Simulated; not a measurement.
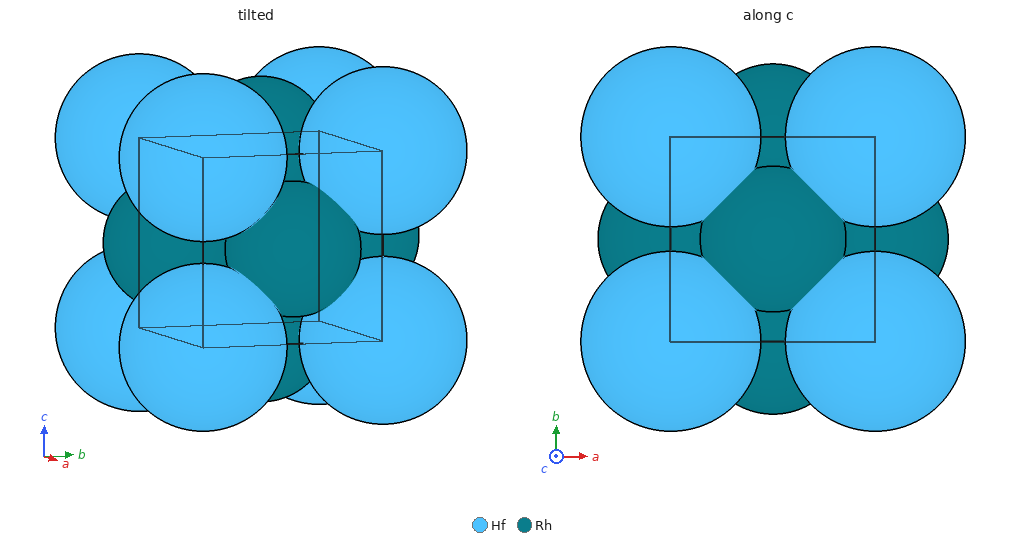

An orthographic space-filling view of the structure, slightly off an axis and along the c axis. The parallelepiped is the conventional unit cell.

HfRh3, Cu₃Au (L1₂) type, space group Pm-3m (No. 221), a = 3.946 Å, b = 3.946 Å, c = 3.946 Å, α = 90.00°, β = 90.00°, γ = 90.00°. Provenance: a structure type known for this compound. The cell was then set to another volume. It went into a calculation with the program.

This one geometry was computed with an electronic-structure code (DFT, plane waves, PAW) at five levels of theory: PBE, r2SCAN, PBE with spin-orbit coupling, PBEsol and LDA.

**Which level gives the highest pressure at this volume, and what does that say about its equilibrium volume?**

Highest: PBE (0.0 GPa) and PBE with spin-orbit coupling (-0.1 GPa), which points to the largest equilibrium volume. Lowest, with the smallest volume: LDA (-14.4 GPa). Levels within 0.5 GPa of each other can't be told apart.

**How does the band gap change with the level of theory?**

All levels give a metal.

**Collect the results in a table.**

| level | cutoff (eV) | k-mesh of the run's cell | gap (eV) | pressure (GPa) |
| --- | --- | --- | --- | --- |
| PBE | 420 | 10×10×10 | metal | 0.0 |
| r2SCAN | 500 | 10×10×10 | metal | -5.2 |
| PBE with spin-orbit coupling | 420 | 10×10×10 | metal | -0.1 |
| PBEsol | 420 | 10×10×10 | metal | -8.8 |
| LDA | 420 | 10×10×10 | metal | -14.4 |

Gaps are taken on the k-mesh, the band path or extra points of each run.

Wall-clock times with 4 atoms in the input: PBE single point, 3.5 s; PBEsol single point, 4.4 s; LDA single point, 4.4 s; r2SCAN single point, 11 s; PBE single point with spin-orbit coupling, 49 s. They ran on 2 threads of Arm Neoverse V2. The times give a sense of scale, and aren't a controlled comparison. The hosts were shared with other jobs. The program was a development build.
